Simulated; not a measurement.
# LuPd3 (AuCu3 type): from the first guess to the electronic structure

Aim: bring LuPd3 (AuCu3 type) to zero pressure, then compute its bands, density of states and charges.

Method: DFT PBE, scalar-relativistic, plane waves, PAW.

**1. Starting point**

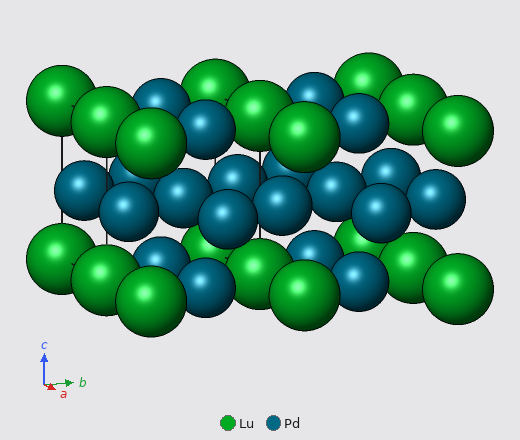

Start, viewed slightly off an axis; lutetium green, palladium blue. 2×2×1 cells are drawn. Atoms on the faces are drawn again on the opposite ones.

Coordinates:

```cif
data_structure
_symmetry_space_group_name_H-M 'P 1'
_symmetry_Int_Tables_number 1
_cell_length_a 4.0424
_cell_length_b 4.0424
_cell_length_c 4.0424
_cell_angle_alpha 90.000
_cell_angle_beta 90.000
_cell_angle_gamma 90.000
_cell_volume 66.06
loop_
_atom_site_label
_atom_site_type_symbol
_atom_site_fract_x
_atom_site_fract_y
_atom_site_fract_z
_atom_site_occupancy
Lu1 Lu 0.00000 0.00000 0.00000 1
Pd1 Pd 0.00000 0.50000 0.50000 1
Pd2 Pd 0.50000 0.50000 0.00000 1
Pd3 Pd 0.50000 0.00000 0.50000 1
```

**2. The first run**

Input file input.yaml:

```yaml
crystal:
  lattice:
    - [4.0423830824, 0.0, 0.0]
    - [0.0, 4.0423830824, 0.0]
    - [0.0, 0.0, 4.0423830824]
  atoms:
    - { symbol: Lu, position: [0.0, 0.0, 0.0] }
    - { symbol: Pd, position: [0.0, 0.5, 0.5] }
    - { symbol: Pd, position: [0.5, 0.5, 0.0] }
    - { symbol: Pd, position: [0.5, 0.0, 0.5] }
basis:
  ecutwfc: 420
  ecutrho_ratio: 4
kpoints:
  mp_grid: { grid: [8, 8, 8] }
hamiltonian:
  xc: pbe
scf:
  occupations: { method: gaussian, width: 0.05 }
output:
  forces: true
  stress: true
  eigenvalues: true
```

Command:

```
$ dft run input.yaml --threads 4 --pin off --max-ram 7168MiB --backend cpu --events-out ev --progress --plain --runs-dir out
```

The program printed, shortened:

```text
Warning: RAYON_NUM_THREADS=4 ignored (pool sized by the plan → 4); use --threads N
[...]
Pseudopotentials: kind: paw
Pseudopotential: Lu, paw, valence charge 25, recommended cutoff 420 eV (normal), Lu.paw
Pseudopotential: Pd, paw, valence charge 18, recommended cutoff 420 eV (normal), Pd.paw
Functional definition: PBE
[...]
Crystal: 4 atoms, lattice volume = 66.056 Å³
Basis set: ecut = 420 eV, 1309 PW (Γ), exchange–correlation on 60×60×60 points (8 copies of the dense FFT grid, shifted against one another)
Bands: 48, of which v1, the nominal top of the filled ones, is band 40 counted from 1 (39 counted from 0)
Symmetry: 48 space group operations
Space group: Pm-3m (ITA 221), of the structure as read, at distance tolerance 4.0e-5 Å
k-points: 35 of 512
[...]
SCF iter   1: F=—  HF=-35654.466622 eV  |F-HF|=—  |Δ(HF+E_count)|=         —  Δρ=3.23e-3  dr2=6.07e-3  ethr=1.77e-3  ⟨swp⟩=6.6  Hψ=7050  notcnv=0  defer=1
[...]
SCF iter   8: F=-35654.461190 eV  HF=-35654.461190 eV  |F-HF|=8.00e-9  |Δ(HF+E_count)|=   1.20e-8  Δρ=2.74e-6  dr2=3.97e-9  ethr=6.41e-11  ⟨swp⟩=5.3  Hψ=6890  notcnv=0
[...]
SCF converged after 8 iterations
Free energy (F): -35654.461190 eV
[...]
E sigma→0 (E₀):  -35654.459781 eV
Entropy (-TS):   -0.002820 eV (-0.705 meV/atom)
Fermi energy:    19.197428 eV
[...]
--- Forces (eV/Å), atoms counted from 1 ---
  atom   1  Lu    -0.00000000    -0.00000000    -0.00000000
  atom   2  Pd     0.00000000     0.00000000     0.00000000
  atom   3  Pd     0.00000000     0.00000000     0.00000000
  atom   4  Pd     0.00000000    -0.00000000     0.00000000
[...]
--- Stress (GPa, compression-positive) ---
        4.938843       0.000000       0.000000
        0.000000       4.938843       0.000000
        0.000000       0.000000       4.938843
  P = ⅓ Tr σ = 4.9388 GPa (49.388 kbar)
--- Band table (eV; the first three rows and the last of 35) ---
[...]
```

Wall time 1.9 s (4 threads of Arm Neoverse V2, shared host); peak memory 0.42 GiB.

In short: volume 16.514 Å³/atom, pressure 4.94 GPa, metallic.

**3. Stepping to 17.058 Å³/atom**

input.yaml: that of step 2 with these lines changed.

```diff
@@ -2,5 +2,5 @@
   lattice:
-    - [4.0423830824, 0.0, 0.0]
-    - [0.0, 4.0423830824, 0.0]
-    - [0.0, 0.0, 4.0423830824]
+    - [4.0862708649, 0.0, 0.0]
+    - [0.0, 4.0862708649, 0.0]
+    - [0.0, 0.0, 4.0862708649]
   atoms:
```

Command:

```
$ dft run input.yaml --threads 4 --pin off --max-ram 7168MiB --backend cpu --events-out ev --progress --plain --runs-dir out
```

The program printed, shortened:

```text
Warning: RAYON_NUM_THREADS=4 ignored (pool sized by the plan → 4); use --threads N
[...]
Pseudopotentials: kind: paw
Pseudopotential: Lu, paw, valence charge 25, recommended cutoff 420 eV (normal), Lu.paw
Pseudopotential: Pd, paw, valence charge 18, recommended cutoff 420 eV (normal), Pd.paw
Functional definition: PBE
[...]
Crystal: 4 atoms, lattice volume = 68.231 Å³
Basis set: ecut = 420 eV, 1357 PW (Γ), exchange–correlation on 60×60×60 points (8 copies of the dense FFT grid, shifted against one another)
Bands: 48, of which v1, the nominal top of the filled ones, is band 40 counted from 1 (39 counted from 0)
Symmetry: 48 space group operations
Space group: Pm-3m (ITA 221), of the structure as read, at distance tolerance 4.1e-5 Å
k-points: 35 of 512
[...]
SCF iter   1: F=—  HF=-35654.500093 eV  |F-HF|=—  |Δ(HF+E_count)|=         —  Δρ=3.19e-3  dr2=6.69e-3  ethr=1.77e-3  ⟨swp⟩=6.3  Hψ=6998  notcnv=0  defer=3
[...]
SCF iter   7: F=-35654.494905 eV  HF=-35654.494905 eV  |F-HF|=2.95e-9  |Δ(HF+E_count)|=   6.78e-8  Δρ=4.44e-6  dr2=9.12e-9  ethr=1.27e-10  ⟨swp⟩=12.1  Hψ=9989  notcnv=0
[...]
SCF converged after 7 iterations
Free energy (F): -35654.494905 eV
[...]
E sigma→0 (E₀):  -35654.493414 eV
Entropy (-TS):   -0.002982 eV (-0.745 meV/atom)
Fermi energy:    18.431824 eV
[...]
--- Forces (eV/Å), atoms counted from 1 ---
  atom   1  Lu    -0.00000000     0.00000000     0.00000000
  atom   2  Pd     0.00000000     0.00000000     0.00000000
  atom   3  Pd     0.00000000    -0.00000000     0.00000000
  atom   4  Pd     0.00000000    -0.00000000    -0.00000000
[...]
--- Stress (GPa, compression-positive) ---
        0.176932       0.000000       0.000000
        0.000000       0.176932       0.000000
        0.000000       0.000000       0.176932
  P = ⅓ Tr σ = 0.1769 GPa (1.769 kbar)
--- Band table (eV; the first three rows and the last of 35) ---
[...]
```

Wall time 1.8 s (4 threads of Arm Neoverse V2, shared host); peak memory 0.43 GiB.

Result: volume 17.058 Å³/atom, pressure 0.18 GPa, no gap.

**4. Stepping to 17.080 Å³/atom**

input.yaml: that of step 3 with these lines changed.

```diff
@@ -2,5 +2,5 @@
   lattice:
-    - [4.0862708649, 0.0, 0.0]
-    - [0.0, 4.0862708649, 0.0]
-    - [0.0, 0.0, 4.0862708649]
+    - [4.0880414452, 0.0, 0.0]
+    - [0.0, 4.0880414452, 0.0]
+    - [0.0, 0.0, 4.0880414452]
   atoms:
```

Command:

```
$ dft run input.yaml --threads 4 --pin off --max-ram 7168MiB --backend cpu --events-out ev --progress --plain --runs-dir out
```

The program printed, shortened:

```text
Warning: RAYON_NUM_THREADS=4 ignored (pool sized by the plan → 4); use --threads N
[...]
Pseudopotentials: kind: paw
Pseudopotential: Lu, paw, valence charge 25, recommended cutoff 420 eV (normal), Lu.paw
Pseudopotential: Pd, paw, valence charge 18, recommended cutoff 420 eV (normal), Pd.paw
Functional definition: PBE
[...]
Crystal: 4 atoms, lattice volume = 68.320 Å³
Basis set: ecut = 420 eV, 1357 PW (Γ), exchange–correlation on 60×60×60 points (8 copies of the dense FFT grid, shifted against one another)
Bands: 48, of which v1, the nominal top of the filled ones, is band 40 counted from 1 (39 counted from 0)
Symmetry: 48 space group operations
Space group: Pm-3m (ITA 221), of the structure as read, at distance tolerance 4.1e-5 Å
k-points: 35 of 512
[...]
SCF iter   1: F=—  HF=-35654.500363 eV  |F-HF|=—  |Δ(HF+E_count)|=         —  Δρ=3.19e-3  dr2=6.72e-3  ethr=1.77e-3  ⟨swp⟩=6.5  Hψ=7028  notcnv=0  defer=3
[...]
SCF iter   7: F=-35654.494947 eV  HF=-35654.494947 eV  |F-HF|=2.37e-9  |Δ(HF+E_count)|=   6.77e-8  Δρ=4.39e-6  dr2=8.72e-9  ethr=1.27e-10  ⟨swp⟩=12.1  Hψ=9989  notcnv=0
[...]
SCF converged after 7 iterations
Free energy (F): -35654.494947 eV
[...]
E sigma→0 (E₀):  -35654.493452 eV
Entropy (-TS):   -0.002991 eV (-0.748 meV/atom)
Fermi energy:    18.401725 eV
[...]
--- Forces (eV/Å), atoms counted from 1 ---
  atom   1  Lu    -0.00000000     0.00000000    -0.00000000
  atom   2  Pd     0.00000000     0.00000000     0.00000000
  atom   3  Pd     0.00000000    -0.00000000     0.00000000
  atom   4  Pd     0.00000000    -0.00000000     0.00000000
[...]
--- Stress (GPa, compression-positive) ---
        0.001710       0.000000       0.000000
       -0.000000       0.001710       0.000000
        0.000000       0.000000       0.001710
  P = ⅓ Tr σ = 0.0017 GPa (0.017 kbar)
--- Band table (eV; the first three rows and the last of 35) ---
[...]
```

Run time: 1.8 s. Hardware: 4 threads of Arm Neoverse V2, shared host; peak memory 0.42 GiB.

Read off: volume 17.080 Å³/atom, pressure 0.00 GPa, no gap.

**5. Pressure against volume so far**

| step | level | mesh | relaxed | volume (Å³/atom) | pressure (GPa) |
| --- | --- | --- | --- | --- | --- |
| 2 | PBE | 8×8×8 | nothing | 16.514 | 4.94 |
| 3 | PBE | 8×8×8 | nothing | 17.058 | 0.18 |
| 4 | PBE | 8×8×8 | nothing | 17.080 | 0.00 |

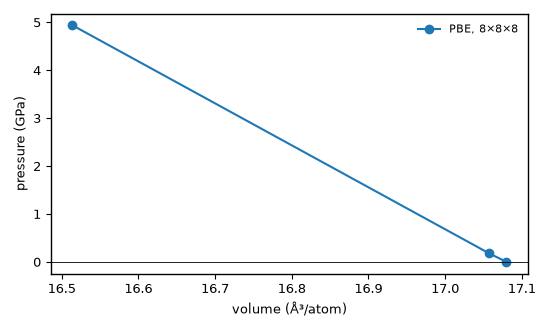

Pressure against volume, run by run.

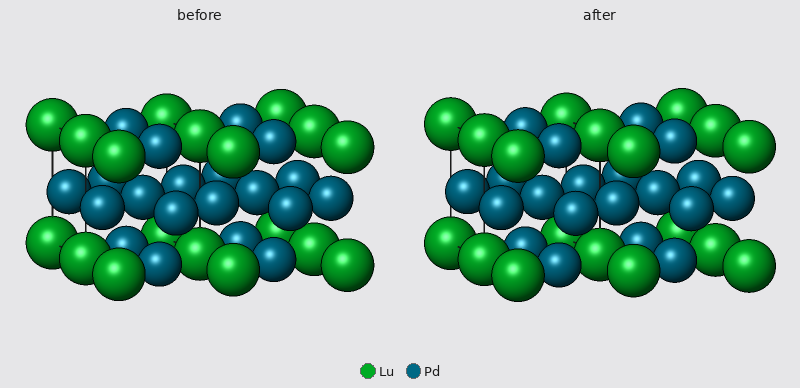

The structure before (left) and after (right), at one scale.

How the cell compares, before and after:

| cell as typed | before | after | change |
| --- | --- | --- | --- |
| a (Å) | 4.042 | 4.088 | +1.1 % |
| b (Å) | 4.042 | 4.088 | +1.1 % |
| c (Å) | 4.042 | 4.088 | +1.1 % |
| volume (Å³/atom) | 16.514 | 17.080 | +3.4 % |
| shortest distance (Å) | 2.858 | 2.891 | +1.1 % |
| space group | Pm-3m | Pm-3m | same |

**6. A single point with the electronic structure**

input.yaml: that of step 4 with these lines changed.

```diff
@@ -15,2 +15,7 @@
   mp_grid: { grid: [8, 8, 8] }
+  band_path:
+    path:
+      - [[0.0, 0.0, 0.0], [0.0, 0.5, 0.0], [0.5, 0.5, 0.0], [0.0, 0.0, 0.0], [0.5, 0.5, 0.5], [0.0, 0.5, 0.0]]
+      - [[0.5, 0.5, 0.5], [0.5, 0.5, 0.0]]
+    npoints: 14
 hamiltonian:
@@ -19,2 +24,3 @@
   occupations: { method: gaussian, width: 0.05 }
+  n_extra_bands: 24
 output:
@@ -23 +29,9 @@
   eigenvalues: true
+  populations: true
+  hubbard: { sites: [{ species: Lu, l: f }] }
+  dos: { projected: true, de: 0.02, nscf_kmesh: { grid: [12, 12, 12] } }
+  bader: true
+  write_density: true
+  write_potential: true
+  elf: true
+  volumetric_format: npy
```

Command:

```
$ dft run input.yaml --threads 4 --pin off --max-ram 7168MiB --backend cpu --events-out ev --progress --plain --runs-dir out
```

The program printed, shortened:

```text
Warning: RAYON_NUM_THREADS=4 ignored (pool sized by the plan → 4); use --threads N
Lu: projections on atomic orbitals take those of the free atom [Kr 4d10] 4f14 5s2 5p6 5d1 6s2, of charge +0.00 (hamiltonian.pseudopotentials.projection_atoms); the dataset's partial waves leave at most 5.1e-5 of an orbital's norm unspanned inside its sphere
scf.n_extra_bands = 24 over 40 filled bands (N_el = 79.0): the run solves 64 bands
[...]
Pseudopotentials: kind: paw
Pseudopotential: Lu, paw, valence charge 25, recommended cutoff 420 eV (normal), Lu.paw
Pseudopotential: Pd, paw, valence charge 18, recommended cutoff 420 eV (normal), Pd.paw
Functional definition: PBE
[...]
Crystal: 4 atoms, lattice volume = 68.320 Å³
Basis set: ecut = 420 eV, 1357 PW (Γ), exchange–correlation on 60×60×60 points (8 copies of the dense FFT grid, shifted against one another)
[...]
        0.001841      -0.000000       0.000000
        0.000000       0.001841       0.000000
        0.000000       0.000000       0.001841
  P = ⅓ Tr σ = 0.0018 GPa (0.018 kbar)
--- Band table (eV; the first three rows and the last of 35) ---
[...]
--- Löwdin populations: 4 sites ---
  site symbol       q [e]
     0     Lu     25.9713
     1     Pd     17.3764
     2     Pd     17.3764
     3     Pd     17.3764
  spilling = 0.011387 (of n_electrons = 79.000000)
--- Bader charges: 4 sites ---
  site symbol  charge [e]  shift [e]
     0     Lu      1.6158     0.0000
     1     Pd     -0.5386     0.0000
     2     Pd     -0.5386     0.0000
     3     Pd     -0.5386     0.0000
  estimated error of the sums over rays = 1.8e-4 e
--- Occupation matrices: 1 shell (Löwdin-built; ε = 2.00e-2, provisional) ---
  Lu0 f_4F: site group Oh (m-3m)
  Lu0 f_4F -      Tr n = 6.9976  λ = 1.000 1.000 1.000 1.000 1.000 1.000 1.000  [7× z3 0.14 (T1u 0.43) T1u(0.43)]
  Tr n, λ and their labels are of the run-group-symmetrised matrices; stabiliser: 96 of 96 elements of G0×{1,Θ} (closed), max defect 5.6e-15 at τ = 4.2e-3
```

Wall time 12 s (4 threads of Arm Neoverse V2, shared host); peak memory 0.53 GiB.

This gives: volume 17.080 Å³/atom, pressure 0.00 GPa, metallic.

From the band file, the three levels under and over the Fermi level at the path's corners (eV, zero at the Fermi level):

| point | filled | empty |
| --- | --- | --- |
| Γ | -0.82 -0.82 -0.31 | 0.12 0.12 0.12 |
| X | -1.33 -1.31 -0.67 | 0.12 2.68 2.68 |
| M | -1.29 -1.13 -0.70 | 2.07 2.07 3.51 |
| R | -0.19 -0.19 -0.19 | 1.09 1.62 1.62 |

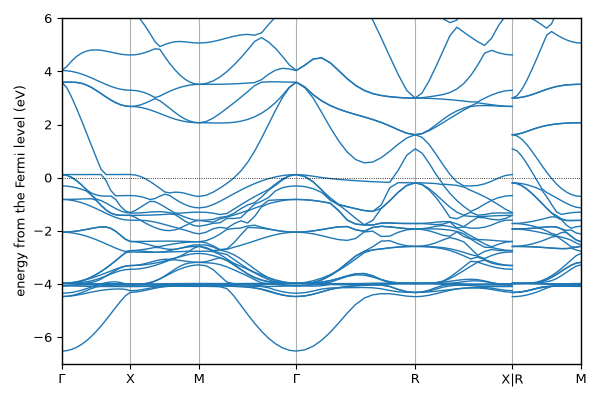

Bands along the path. Levels are joined in order of energy over 14 intervals a leg, so crossings can look like kinks. Deeper bands lie below the window.

The density of states, summed over windows 1 eV wide (Fermi level at zero):

| from | to | total | Pd 4d | Lu 4f | Lu 5d | Lu 6s |
| --- | --- | --- | --- | --- | --- | --- |
| -7 | -6 | 0.07 | 0.00 | 0.00 | 0.00 | 0.06 |
| -6 | -5 | 0.38 | 0.02 | 0.00 | 0.03 | 0.29 |
| -5 | -4 | 14.20 | 2.14 | 11.09 | 0.35 | 0.46 |
| -4 | -3 | 10.02 | 6.23 | 2.71 | 0.72 | 0.13 |
| -3 | -2 | 7.70 | 6.98 | 0.13 | 0.34 | 0.07 |
| -2 | -1 | 9.95 | 8.93 | 0.07 | 0.62 | 0.05 |
| -1 | 0 | 4.57 | 3.77 | 0.01 | 0.38 | 0.22 |
| 0 | 1 | 0.90 | 0.28 | 0.00 | 0.29 | 0.15 |
| 1 | 2 | 0.31 | 0.03 | 0.00 | 0.08 | 0.01 |
| 2 | 3 | 3.58 | 0.60 | 0.00 | 1.58 | 0.05 |
| 3 | 4 | 3.17 | 0.51 | 0.00 | 2.31 | 0.01 |
| 4 | 5 | 1.19 | 0.12 | 0.00 | 0.80 | 0.05 |
| 5 | 6 | 1.84 | 0.11 | 0.00 | 1.13 | 0.10 |

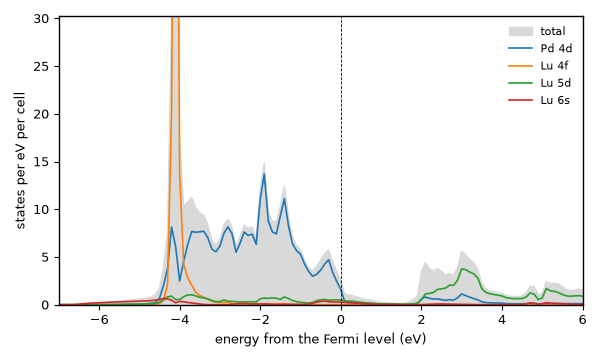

Total and projected density of states, in bins of 0.1 eV; the range shown is -7 to 6 eV. The tallest peak, 95 states per eV at -4.1 eV, runs off the scale.

The projection uses the shells of the potentials' files: it has no valence p orbitals on Lu, Pd, so such weight is missing from the shares.

How the shells are filled (orbitals counted by the eigenvalues of the occupation matrices):

| shell | channel | electrons | over 0.8 | 0.2 to 0.8 | under 0.2 |
| --- | --- | --- | --- | --- | --- |
| Lu 4f (atom 1) | each spin | 7.00 | 7 | 0 | 0 |

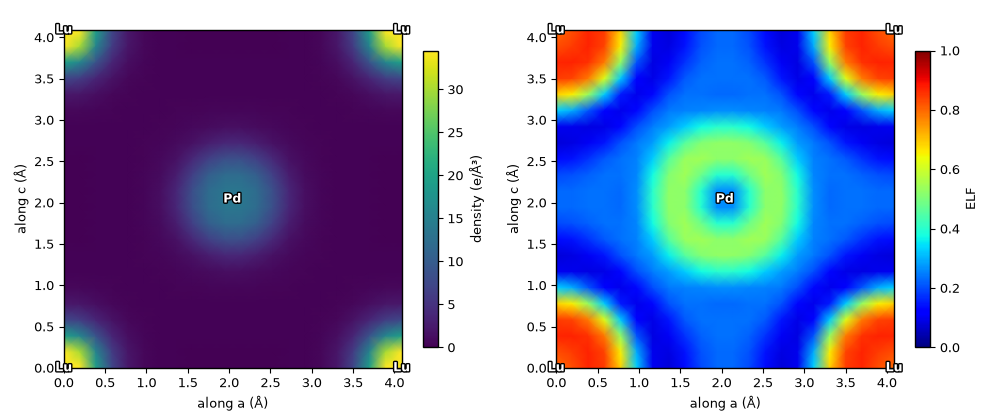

Density (left) and ELF (right) in a lattice plane of the grid's cell (edges 4.09 and 4.09 Å, at 0.000 of the third edge), which holds Lu and Pd. Only atoms in the plane are labelled; the density scale stops at 34.51 e/Å³. Both are smooth fields of the valence electrons: close to the nuclei they are not physical.

**7. Outcome**

```
                 quantity                                                                      value
              space group                                                            Pm-3m (No. 221)
        conventional cell  a = 4.088 Å, b = 4.088 Å, c = 4.088 Å, α = 90.00°, β = 90.00°, γ = 90.00°
                   volume                                                             17.080 Å³/atom
                 pressure                                                                   0.00 GPa
                      gap                                                               none (metal)
states at the Fermi level                                                    about 2 per eV per cell
            Bader charges                                                       Lu +1.62; Pd -0.54 e
```

What this shows: Over the 3 runs shown the cell moved from 16.51 to 17.08 Å³/atom, a change of +3.4 %, where the pressure is zero within 0.01 GPa. Bands cross the Fermi level, so it is a metal at this level; the largest share of the states at the Fermi level is Pd 4d (69 % of the projected weight). The Bader partition leaves Lu most positive, at +1.62 e. Spin–orbit coupling is left out, though the cell holds Lu; it splits the 4f levels.
